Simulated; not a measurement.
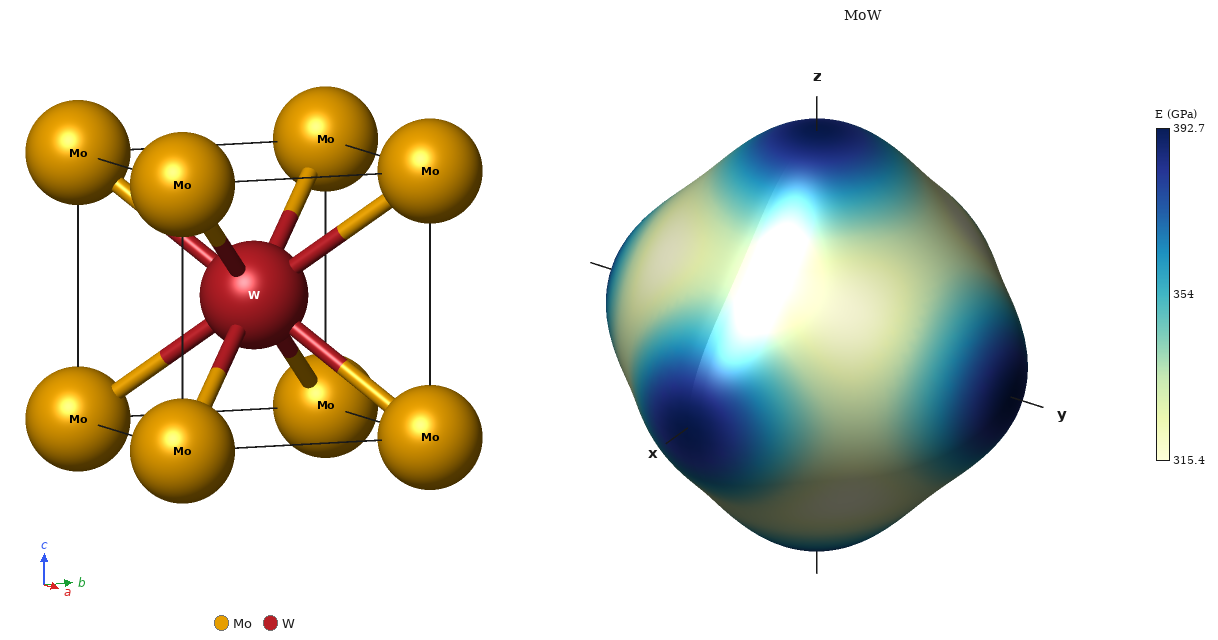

Calculation: elastic stress-strain coefficients at zero temperature from small strains of the given cell, Voigt order xx yy zz yz xz xy, Cartesian axes of the cell vectors; plane waves with PAW datasets, Γ-centred k mesh. Level: PBE, no spin polarisation.

- wave cutoff: 420 eV
- k mesh: 18×18×18
- occupations: Fermi–Dirac
- smearing width: 0.15 eV
- ions: relaxed
- strain amplitude: 0.005

The given structure:
```
CELL_PARAMETERS angstrom
3.17203 0.00000 0.00000
0.00000 3.17203 0.00000
0.00000 0.00000 3.17203
ATOMIC_POSITIONS crystal
Mo 0.00000 0.00000 0.00000
W 0.50000 0.50000 0.50000
```

Figure. Young's modulus as a surface whose radius and colour give its value in each direction for MoW, space group Pm-3m (No. 221) (cell built by us, not taken from a database). The cell is drawn beside the plot.

Over all directions E runs from 315 to 393 GPa, a ratio of 1.25. E is 393 GPa along x, y and z alike, and 315 GPa along the body diagonal x + y + z. The Hill averages are K = 281 GPa and G = 133 GPa, Poisson's ratio 0.30; K/G = 2.11, above Pugh's empirical 1.75, a sign of ductile behaviour in a metal.

Limits of the calculation: metal sensitive to the k mesh.

Input file:
```
crystal:
  lattice:
    - [3.172033427, 0.0, 0.0]
    - [0.0, 3.172033427, 0.0]
    - [0.0, 0.0, 3.172033427]
  atoms:
    - { symbol: Mo, position: [0.0, 0.0, 0.0] }
    - { symbol: W, position: [0.5, 0.5, 0.5] }
basis:
  ecutwfc: 420
kpoints:
  mp_grid: { grid: [18, 18, 18] }
hamiltonian:
  xc: pbe
scf:
  occupations: { method: fermi_dirac, width: 0.15 }
output:
  forces: true
  stress: true
  eigenvalues: true
elastic:
  mode: relaxed_ion
  amplitude: 0.005
```

Launched with:
```bash
dft run input.yaml --threads 1 --pin off --max-ram 2560MiB --backend cpu --events-out ev --progress --plain --runs-dir out
```

Cost: the PBE elastic-constant run behind this (2 atoms in its input) took 8.1 min (wall time) on one thread of Intel Xeon at 2.5 GHz (Skylake/Cascade Lake), with a peak memory of 0.78 GiB. The host was shared with other jobs. The program was a development build.
